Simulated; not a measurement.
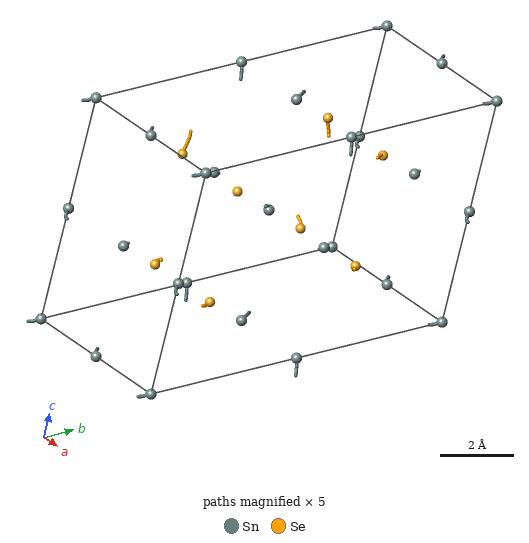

A Born-Oppenheimer molecular dynamics run of a 16-atom cell of SnSe (built on the rocksalt type), of which 42 fs are on record. Dots mark each atom's position at evenly spaced times, in the colour of its element; spheres stand at the starting positions. The excursions are magnified 5 times. Seen slightly off an axis in the reduced simulation cell.

The calculation used DFT, r2SCAN, plane waves, PAW. Set-up: plane-wave cutoff 500 eV; k-point mesh 2 × 2 × 2; Fermi-Dirac smearing 0.02 eV; Langevin thermostat (NVT); set temperature 200 K; time step 3 fs.

Input file:
```yaml
crystal:
  lattice:
    - [0.0, 6.0042263075, 6.0042263075]
    - [6.0042263075, 0.0, 6.0042263075]
    - [6.0042263075, 6.0042263075, 0.0]
  atoms:
    - { symbol: Sn, position: [0.0, 0.0, 0.0] }
    - { symbol: Se, position: [0.25, 0.25, 0.25] }
    - { symbol: Sn, position: [0.0, 0.0, 0.5] }
    - { symbol: Se, position: [0.25, 0.25, 0.75] }
    - { symbol: Sn, position: [0.0, 0.5, 0.0] }
    - { symbol: Se, position: [0.25, 0.75, 0.25] }
    - { symbol: Sn, position: [0.0, 0.5, 0.5] }
    - { symbol: Se, position: [0.25, 0.75, 0.75] }
    - { symbol: Sn, position: [0.5, 0.0, 0.0] }
    - { symbol: Se, position: [0.75, 0.25, 0.25] }
    - { symbol: Sn, position: [0.5, 0.0, 0.5] }
    - { symbol: Se, position: [0.75, 0.25, 0.75] }
    - { symbol: Sn, position: [0.5, 0.5, 0.0] }
    - { symbol: Se, position: [0.75, 0.75, 0.25] }
    - { symbol: Sn, position: [0.5, 0.5, 0.5] }
    - { symbol: Se, position: [0.75, 0.75, 0.75] }
kpoints:
  mp_grid: { grid: [2, 2, 2] }
hamiltonian:
  xc: r2scan
scf:
  occupations: { method: fermi_dirac, width: 0.02 }
md:
  ensemble: nvt_langevin
  temperature: 200
  timestep: 3.0
  n_steps: 40
  initial_velocities: maxwell_boltzmann
  seed: 1192
```

Run as
```bash
dft run input.yaml --threads 4 --pin off --max-ram 3686MiB --backend cpu --events-out ev --progress --plain --runs-dir out
```

Question: How do the atoms move?

Answer: In the second half of the run the atoms are, in the root-mean-square, this far from where they began (common drift taken out): Se 0.07 Å, Sn 0.06 Å. The run lasts only 42 fs, too short to tell vibration from diffusion. Over the second half the temperature averages 165 K (spread ±17 K). The potential energy in the second half lies on average 6.7 meV per atom above the first frame. The run was cut off by its time limit after 14 steps.

Cost: 7.6 min on 4 threads of Arm Neoverse N1, with other jobs on the host, peak memory 2.9 GiB.
